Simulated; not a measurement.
## Electronic structure of CoH₄ in real space

Input

```
crystal:
  lattice:
    - [2.5221729157, 0.0, 0.0]
    - [-1.2610864578, 2.1842658177, 0.0]
    - [0.0, 0.0, 7.8560794669]
  atoms:
    - { symbol: Co, position: [0.6666666667, 0.3333333333, 0.2297176664], spin: 1.3 }
    - { symbol: H, position: [0.3333333333, 0.6666666667, 0.1143763415] }
    - { symbol: H, position: [0.0, 0.0, 0.345048966] }
    - { symbol: H, position: [0.3333333333, 0.6666666667, 0.6753033649] }
    - { symbol: H, position: [0.3333333333, 0.6666666667, 0.769994881] }
basis:
  ecutwfc: 420
kpoints:
  mp_grid: { grid: [12, 12, 4] }
hamiltonian:
  xc: pbe
scf:
  occupations: { method: gaussian, width: 0.1 }
output:
  forces: true
  stress: true
  eigenvalues: true
  populations: true
  write_density: true
  write_potential: true
  elf: true
  volumetric_format: npy
magnetization:
  spin_polarized: true
relax:
  adjacent_minimum: "off"
  f_tol: 0.01
  max_steps: 80
  cell: { stress_tol: 0.05 }
```

Run with:

```sh
dft run input.yaml --threads 1 --pin off --max-ram 2560MiB --backend cpu --events-out ev --progress --plain --runs-dir out
```

Below, planes, directions and counts refer to the conventional cell (a = 2.50 Å, b = 2.50 Å, c = 8.28 Å, α = 90.00°, β = 90.00°, γ = 120.00°).

The fields are those of the relaxed geometry.

Space group P3m1; a generated structure, not necessarily the stable one; spin-polarised.

The calculation used DFT PBE, scalar-relativistic, plane waves, PAW.

Core electrons are frozen (PAW), and the valence fields are smoothed inside the atomic spheres.

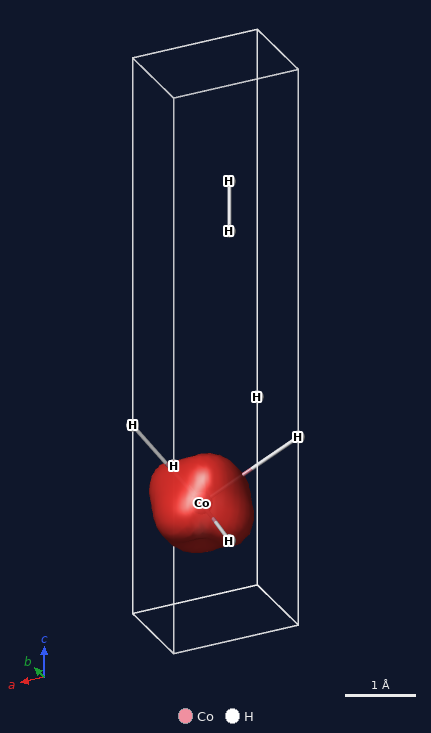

Figure 1. Isosurface of the magnetisation density (up minus down) at +0.08 e/Å³ (red), seen at an oblique angle. Sticks mark near contacts.

Where is the spin, and how is it ordered?

Answer. The largest spin moments sit on Co: +0.7 μB in one cell of 5 atoms: parallel main moments, as they must be, since the calculation's own cell holds one magnetic site. The cell of the calculation (5 atoms) carries 0.7 μB of net spin moment.

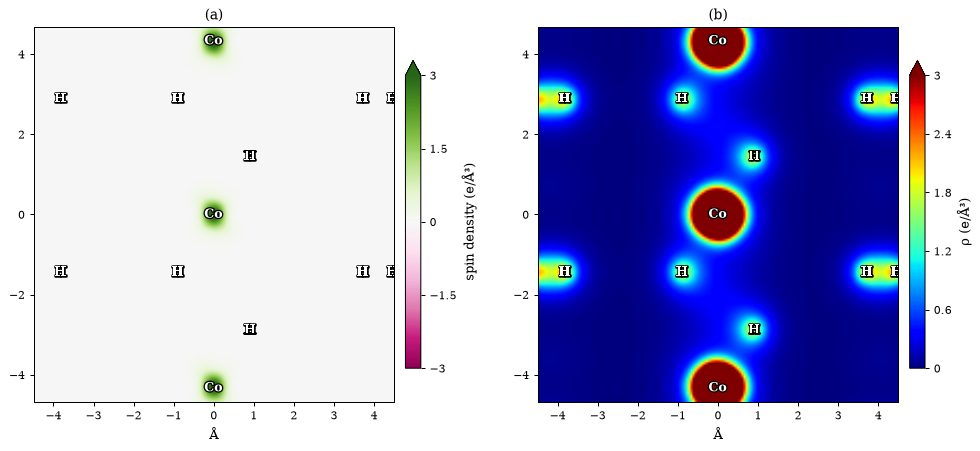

Figure 2. (a) magnetisation density (up minus down); (b) valence pseudo-density on the (110) plane of the conventional cell.

What does the map show?

Answer. The plane passes through Co and H nuclei. H–H (0.74 Å): the density is about 1.8 e/Å³ at the midpoint. Co–H (1.70 Å): ρ at the midpoint is about 0.82 e/Å³. The density dies away to nearly zero in the voids.

Does the calculation make it a metal, or give it a gap?

Answer. It is metallic or semimetallic at this level of theory: no gap opens.

The PBE cell relaxation behind this (5 atoms in its input) needed 3.9 min of wall time on one thread of Intel Xeon Platinum 8259CL (Skylake/Cascade Lake), with a peak memory of 0.47 GiB. The host was shared with other jobs. The program was a development build.
